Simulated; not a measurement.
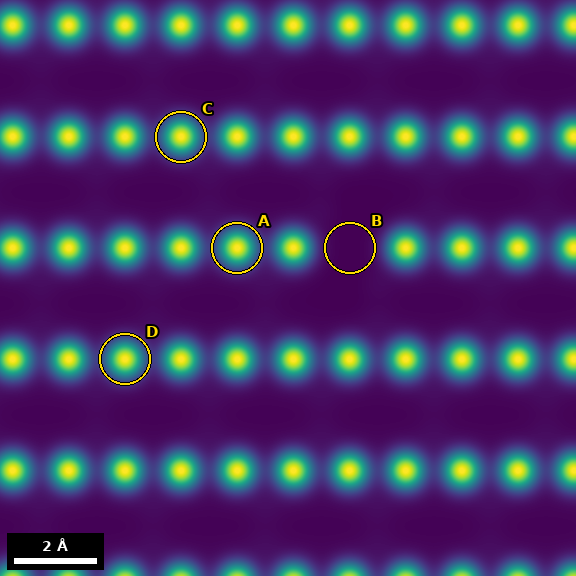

HAADF-like image of HfN (P6_3/mmc, No. 194) along [101]. Simulated incoherent Z contrast: every atom adds Z^1.7 spread by a probe of 0.72 Å full width; channelling and multiple scattering are left out. The probe carries 15 % of its weight in a tail 2.5 times as wide.

The sample is 1 repeat (6.4 Å) thick. One point defect was put into the perfect crystal, without relaxing the atoms around it. Brightness is counted from the darkest point of the image. Host structure: the geometry relaxed with DFT PBEsol, scalar-relativistic, plane waves, PAW; the starting structure was generated, so it need not be a known form of this composition.

Q: Which ringed column holds the defect, and does it scatter more or less than its equals?

B; it scatters less. The column holds 1 atom (Hf) through the sample, and one Hf atom is missing, so its peak vanishes.

Time and hardware: the PBEsol cell relaxation behind this (4 atoms in its input) took 43 s of wall time on 4 threads (processor not recorded). The program was a development build.
